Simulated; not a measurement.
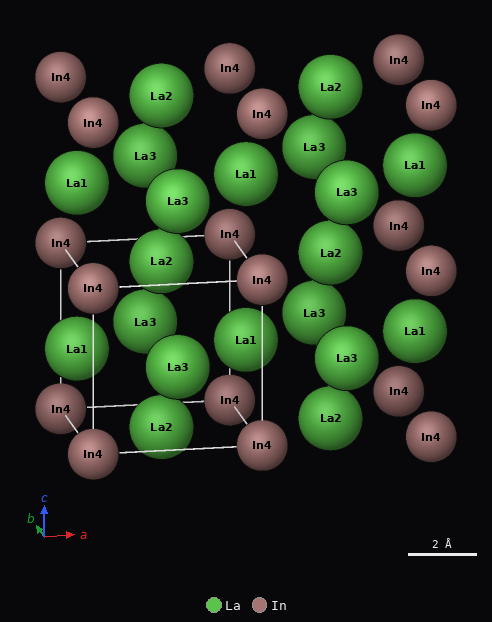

Fig. 1: The structure (spheres-only view of the cell of the calculation, repeated 2 × 1 × 2, seen slightly off an axis; atoms are numbered from 1 in the order of the input).

# What a change does: density-of-states calculation on La3In

System: La3In (4 atoms in the cell).
Method of the first run: DFT PBE+U by linear response, scalar-relativistic, plane waves, PAW, no spin polarisation.

Text and figures count atoms from 1; the logs count them from 0 in places.

**Input file, the first run**
```yaml
crystal:
  lattice:
    - [5.085402317, 0.0, 0.0]
    - [0.0, 5.085402317, 0.0]
    - [0.0, 0.0, 5.085402317]
  atoms:
    - { symbol: La, position: [0.0, 0.5, 0.5] }
    - { symbol: La, position: [0.5, 0.5, 0.0] }
    - { symbol: La, position: [0.5, 0.0, 0.5] }
    - { symbol: In, position: [0.0, 0.0, 0.0] }
basis:
  ecutwfc: 420
  ecutrho_ratio: 4
kpoints:
  mp_grid: { grid: [6, 6, 6] }
hamiltonian:
  xc: pbe
  hubbard:
    sites: [{ species: La, l: f, u_eff: linear-response }]
    lr: { qmesh: [2, 2, 2] }
scf:
  occupations: { method: gaussian, width: 0.05 }
output:
  forces: true
  stress: true
  eigenvalues: true
  populations: true
  hubbard: { sites: [{ species: La, l: f }] }
  dos: { projected: true, de: 0.02 }
  write_density: true
  write_potential: true
  elf: true
  volumetric_format: npy
```

Command:
```bash
dft run input.yaml --threads 4 --pin off --max-ram 6144MiB --backend cpu --events-out ev --progress --plain --runs-dir out
```

Hardware: 4 threads of Arm Neoverse V2, 24 GiB of memory available, shared host.

**Output, shortened to warnings, some set-up lines, iterations and results (the first run)**
```
Warning: output.stress: scf.convergence.dr2_threshold = 1e-7 eV (the SCF's general default) is looser than the 4e-10 eV advised for a printed stress (1e-10 eV for each atom of the cell: 4). What an SCF threshold leaves in a stress goes as its square root, and in the free energy as the threshold itself, and one threshold admits the most on a small cell: of the crystals measured, under no hybrid …
Basis set: ecut = 420 eV, 2553 PW (Γ), exchange–correlation on 72×72×72 points (8 copies of the dense FFT grid, shifted against one another)
Symmetry: 48 space group operations
k-points: 20 of 216
Initial density: superposition of atomic densities (chi_scale 0.1, normalization cell, long waves kept (reshape's long-wave potential 0.00 eV rms))
[...]
SCF iter   1: F=—  HF=-24351.319655 eV  |F-HF|=—  |Δ(HF+E_count)|=         —  Δρ=4.00e-2  dr2=7.08e0  ethr=1.58e-2  ⟨swp⟩=3.1  Hψ=3268  notcnv=0
SCF iter   2: F=—  HF=-24349.803424 eV  |F-HF|=—  |Δ(HF+E_count)|=    1.52e0  Δρ=2.33e-2  dr2=2.60e0  ethr=1.54e-2  ⟨swp⟩=2.0  Hψ=1241  notcnv=0  defer=1
SCF iter   3: F=—  HF=-24349.361487 eV  |F-HF|=—  |Δ(HF+E_count)|=   4.42e-1  Δρ=4.23e-3  dr2=5.63e-2  ethr=1.11e-4  ⟨swp⟩=8.0  Hψ=4222  notcnv=0  defer=15
SCF iter   4: F=—  HF=-24349.344108 eV  |F-HF|=—  |Δ(HF+E_count)|=   1.74e-2  Δρ=1.37e-3  dr2=5.02e-3  ethr=1.11e-4  ⟨swp⟩=5.7  Hψ=1705  notcnv=0  defer=13
SCF iter   5: F=—  HF=-24349.343678 eV  |F-HF|=—  |Δ(HF+E_count)|=   4.30e-4  Δρ=4.34e-4  dr2=3.42e-4  ethr=1.09e-5  ⟨swp⟩=6.2  Hψ=1786  notcnv=0  defer=5
[... 12 lines ...]
SCF iter   5: F=—  HF=-24348.901680 eV  |F-HF|=—  |Δ(HF+E_count)|=   1.08e-4  Δρ=3.64e-4  dr2=1.76e-4  ethr=5.75e-6  ⟨swp⟩=2.1  Hψ=902  notcnv=0  defer=6
SCF iter   6: F=—  HF=-24348.901659 eV  |F-HF|=—  |Δ(HF+E_count)|=   2.09e-5  Δρ=7.11e-5  dr2=1.19e-5  ethr=3.82e-7  ⟨swp⟩=2.0  Hψ=886  notcnv=0  defer=6
SCF iter   7: F=—  HF=-24348.901656 eV  |F-HF|=—  |Δ(HF+E_count)|=   2.82e-6  Δρ=1.79e-5  dr2=4.82e-7  ethr=2.58e-8  ⟨swp⟩=2.1  Hψ=711  notcnv=0  defer=5
SCF iter   8: F=-24348.901656 eV  HF=-24348.901656 eV  |F-HF|=3.06e-9  |Δ(HF+E_count)|=   6.22e-8  Δρ=3.56e-6  dr2=2.14e-8  ethr=2.17e-10  ⟨swp⟩=13.9  Hψ=5087  notcnv=0
SCF 2 converged in 8 iterations: F = -24348.901656 eV  dr2 = 2.14e-8
SCF converged after 8 iterations
Free energy (F): -24348.901656 eV
Harris-Foulkes:  -24348.901656 eV  (|F-HF|=3.06e-9)
Internal energy: -24348.896031 eV  (E = F + TS)
E sigma→0 (E₀):  -24348.898844 eV
Entropy (-TS):   -0.005625 eV (-1.406 meV/atom)
Fermi energy:    11.364114 eV
--- Per-component energies (eV) ---
  E_band       = -130.067543
  E_kinetic    = 825.070237
  E_local      = -2114.548567  (includes V_loc(G=0)·N_el)
  E_nonlocal   = 644.053470
  E_hartree    = 773.463499
  E_xc         = -636.166784
  E_vxc        = -545.726358  (∫ρ·V_xc dr)
  E_hubbard    = 0.293465  (on-site DFT+U / exact-exchange correction)
  E_vhub       = 0.292040  (the Hubbard potential's part of the band-sum identity)
  E_paw        = -20397.657371  (= ΣΔE_a)
  E_vpaw       = -486.134482  (= ΣTr[D̂ρ^β])
  E_aug_tail   = 0.000025  (compensation charges beyond the density's cutoff)
  E_ewald      = -3443.404004
  E_smearing   = -0.005625  (= −TS)
  E_closure    = 0.000000  (closes the sum)
  Σ components = -24348.901656   (vs F -24348.901656, Δ=0.00e0)
--- Forces (eV/Å), atoms counted from 1 ---
  atom   1  La     0.00000000     0.00000000     0.00000000
  atom   2  La     0.00000000     0.00000000     0.00000000
  atom   3  La     0.00000000    -0.00000000     0.00000000
  atom   4  In    -0.00000000    -0.00000000    -0.00000000
  max |Σ_I F_I| component: 2.59e-29 eV/Å
--- Stress (GPa, compression-positive) ---
        0.576589       0.000000       0.000000
        0.000000       0.576589       0.000000
        0.000000       0.000000       0.576589
  P = ⅓ Tr σ = 0.5766 GPa (5.766 kbar)
Occupation matrices written to [file]
--- Löwdin populations: 4 sites ---
  site symbol       q [e]
     0     La     10.8688
     1     La     10.8688
     2     La     10.8688
     3     In     13.3533
  spilling = 0.000874 (of n_electrons = 46.000000)
--- Occupation matrices: 3 shells (run DFT+U table (all-electron-ortho-atomic); ε = 3.99e-4) ---
  La0 f_4F: site group D4h (4/mmm)
  La0 f_4F -      Tr n = 0.0298  λ = 0.002 0.003 0.003 0.004 0.004 0.005 0.007  [xz2 0.62 (T2u 1.00) B2u(1.00) | 2× z(x2-y2) 0.46 (T2u 0.92) Eu(1.00) | 2× z3 0.46 (T1u 0.92) Eu(1.00) | x(x2-3y2) 0.62 (T1u 1.00) A2u(1.00) | xyz 1.00 (A2u 1.00) B1u(1.00)]
  La1 f_4F: site group D4h (4/mmm)
  La1 f_4F -      Tr n = 0.0298  λ = 0.002 0.003 0.003 0.004 0.004 0.005 0.007  [z(x2-y2) 1.00 (T2u 1.00) B2u(1.00) | 2× x(x2-3y2) 0.33 (T2u 0.92) Eu(1.00) | 2× xz2 0.33 (T1u 0.92) Eu(1.00) | z3 1.00 (T1u 1.00) A2u(1.00) | xyz 1.00 (A2u 1.00) B1u(1.00)]
  La2 f_4F: site group D4h (4/mmm)
[...]
```

The input of the second run differs as follows (lines with − go, lines with + come):
```diff
-    sites: [{ species: La, l: f, u_eff: linear-response }]
-    lr: { qmesh: [2, 2, 2] }
+    sites: [{ species: La, l: f, u_eff: self-consistent }]
+    lr: { qmesh: [2, 2, 2], max_cycles: 8 }
```

Predict how the results change.

The total energies belong to different models, so their difference says nothing on which is more stable or more accurate. The pressure goes from 0.58 to 0.39 GPa. On the same kind of shared host the second run took about 5.1 times as long.

**Output, shortened to warnings, some set-up lines, iterations and results (the second run)**
```
Warning: output.stress: scf.convergence.dr2_threshold = 1e-7 eV (the SCF's general default) is looser than the 4e-10 eV advised for a printed stress (1e-10 eV for each atom of the cell: 4). What an SCF threshold leaves in a stress goes as its square root, and in the free energy as the threshold itself, and one threshold admits the most on a small cell: of the crystals measured, under no hybrid …
Basis set: ecut = 420 eV, 2553 PW (Γ), exchange–correlation on 72×72×72 points (8 copies of the dense FFT grid, shifted against one another)
Symmetry: 48 space group operations
k-points: 20 of 216
Initial density: superposition of atomic densities (chi_scale 0.1, normalization cell, long waves kept (reshape's long-wave potential 0.00 eV rms))
[...]
SCF iter   1: F=—  HF=-24351.319655 eV  |F-HF|=—  |Δ(HF+E_count)|=         —  Δρ=4.00e-2  dr2=7.08e0  ethr=1.58e-2  ⟨swp⟩=3.1  Hψ=3268  notcnv=0
SCF iter   2: F=—  HF=-24349.803424 eV  |F-HF|=—  |Δ(HF+E_count)|=    1.52e0  Δρ=2.33e-2  dr2=2.60e0  ethr=1.54e-2  ⟨swp⟩=2.0  Hψ=1241  notcnv=0  defer=1
SCF iter   3: F=—  HF=-24349.361487 eV  |F-HF|=—  |Δ(HF+E_count)|=   4.42e-1  Δρ=4.23e-3  dr2=5.63e-2  ethr=1.11e-4  ⟨swp⟩=8.0  Hψ=4222  notcnv=0  defer=15
SCF iter   4: F=—  HF=-24349.344108 eV  |F-HF|=—  |Δ(HF+E_count)|=   1.74e-2  Δρ=1.37e-3  dr2=5.02e-3  ethr=1.11e-4  ⟨swp⟩=5.7  Hψ=1705  notcnv=0  defer=13
SCF iter   5: F=—  HF=-24349.343678 eV  |F-HF|=—  |Δ(HF+E_count)|=   4.30e-4  Δρ=4.34e-4  dr2=3.42e-4  ethr=1.09e-5  ⟨swp⟩=6.2  Hψ=1786  notcnv=0  defer=5
[... 59 lines ...]
SCF iter   5: F=—  HF=-24348.973959 eV  |F-HF|=—  |Δ(HF+E_count)|=   5.78e-5  Δρ=3.86e-4  dr2=1.85e-4  ethr=5.64e-6  ⟨swp⟩=2.0  Hψ=903  notcnv=0  defer=5
SCF iter   6: F=—  HF=-24348.973930 eV  |F-HF|=—  |Δ(HF+E_count)|=   2.84e-5  Δρ=7.26e-5  dr2=1.20e-5  ethr=4.03e-7  ⟨swp⟩=2.0  Hψ=903  notcnv=0  defer=5
SCF iter   7: F=—  HF=-24348.973926 eV  |F-HF|=—  |Δ(HF+E_count)|=   3.85e-6  Δρ=2.05e-5  dr2=5.83e-7  ethr=2.61e-8  ⟨swp⟩=2.0  Hψ=672  notcnv=0  defer=5
SCF iter   8: F=-24348.973926 eV  HF=-24348.973926 eV  |F-HF|=1.63e-9  |Δ(HF+E_count)|=   9.79e-8  Δρ=3.78e-6  dr2=2.09e-8  ethr=2.17e-10  ⟨swp⟩=13.8  Hψ=5092  notcnv=0
SCF 7 converged in 8 iterations: F = -24348.973926 eV  dr2 = 2.09e-8
SCF converged after 8 iterations
Free energy (F): -24348.973926 eV
Harris-Foulkes:  -24348.973926 eV  (|F-HF|=1.63e-9)
Internal energy: -24348.968037 eV  (E = F + TS)
E sigma→0 (E₀):  -24348.970982 eV
Entropy (-TS):   -0.005889 eV (-1.472 meV/atom)
Fermi energy:    11.353261 eV
--- Per-component energies (eV) ---
  E_band       = -129.807876
  E_kinetic    = 824.763703
  E_local      = -2115.052443  (includes V_loc(G=0)·N_el)
  E_nonlocal   = 644.755497
  E_hartree    = 773.781349
  E_xc         = -635.951964
  E_vxc        = -545.461115  (∫ρ·V_xc dr)
  E_hubbard    = 0.267107  (on-site DFT+U / exact-exchange correction)
  E_vhub       = 0.265560  (the Hubbard potential's part of the band-sum identity)
  E_paw        = -20398.127306  (= ΣΔE_a)
  E_vpaw       = -486.641431  (= ΣTr[D̂ρ^β])
  E_aug_tail   = 0.000025  (compensation charges beyond the density's cutoff)
  E_ewald      = -3443.404004
  E_smearing   = -0.005889  (= −TS)
  E_closure    = 0.000000  (closes the sum)
  Σ components = -24348.973926   (vs F -24348.973926, Δ=0.00e0)
--- Forces (eV/Å), atoms counted from 1 ---
  atom   1  La     0.00000000     0.00000000     0.00000000
  atom   2  La     0.00000000     0.00000000    -0.00000000
  atom   3  La     0.00000000    -0.00000000    -0.00000000
  atom   4  In    -0.00000000     0.00000000    -0.00000000
  max |Σ_I F_I| component: 2.99e-29 eV/Å
--- Stress (GPa, compression-positive) ---
        0.393199       0.000000       0.000000
       -0.000000       0.393199       0.000000
        0.000000       0.000000       0.393199
  P = ⅓ Tr σ = 0.3932 GPa (3.932 kbar)
Occupation matrices written to [file]
--- Löwdin populations: 4 sites ---
  site symbol       q [e]
     0     La     10.8689
     1     La     10.8689
     2     La     10.8689
     3     In     13.3529
  spilling = 0.000880 (of n_electrons = 46.000000)
--- Occupation matrices: 3 shells (run DFT+U table (all-electron-ortho-atomic); ε = 3.88e-4) ---
  La0 f_4F: site group D4h (4/mmm)
  La0 f_4F -      Tr n = 0.0351  λ = 0.002 0.004 0.004 0.005 0.005 0.006 0.009  [xz2 0.63 (T2u 1.00) B2u(1.00) | 2× z(x2-y2) 0.46 (T2u 0.93) Eu(1.00) | 2× z3 0.46 (T1u 0.93) Eu(1.00) | x(x2-3y2) 0.63 (T1u 1.00) A2u(1.00) | xyz 1.00 (A2u 1.00) B1u(1.00)]
  La1 f_4F: site group D4h (4/mmm)
  La1 f_4F -      Tr n = 0.0351  λ = 0.002 0.004 0.004 0.005 0.005 0.006 0.009  [z(x2-y2) 1.00 (T2u 1.00) B2u(1.00) | 2× x(x2-3y2) 0.32 (T2u 0.93) Eu(1.00) | 2× xz2 0.32 (T1u 0.93) Eu(1.00) | z3 1.00 (T1u 1.00) A2u(1.00) | xyz 1.00 (A2u 1.00) B1u(1.00)]
  La2 f_4F: site group D4h (4/mmm)
[...]
```

**The two runs side by side**

| quantity | the first run | the second run |
| --- | --- | --- |
| outcome | converged | converged |
| free energy per atom (eV) | −6087.2254 | −6087.2435 |
| energy per atom, smearing taken to zero (eV) | −6087.2247 | −6087.2427 |
| gap on the mesh (eV) | 0.00 | 0.00 |
| pressure (GPa) | 0.58 | 0.39 |
| largest force (eV/Å) | 0.000 | 0.000 |
| irreducible k-points | 20 | 20 |
| plane waves at Γ | 2553 | 2553 |
| wall time (shared host) | 80 s | 6.7 min |

For both runs: Warnings: the SCF threshold is looser than advised for the printed stress.
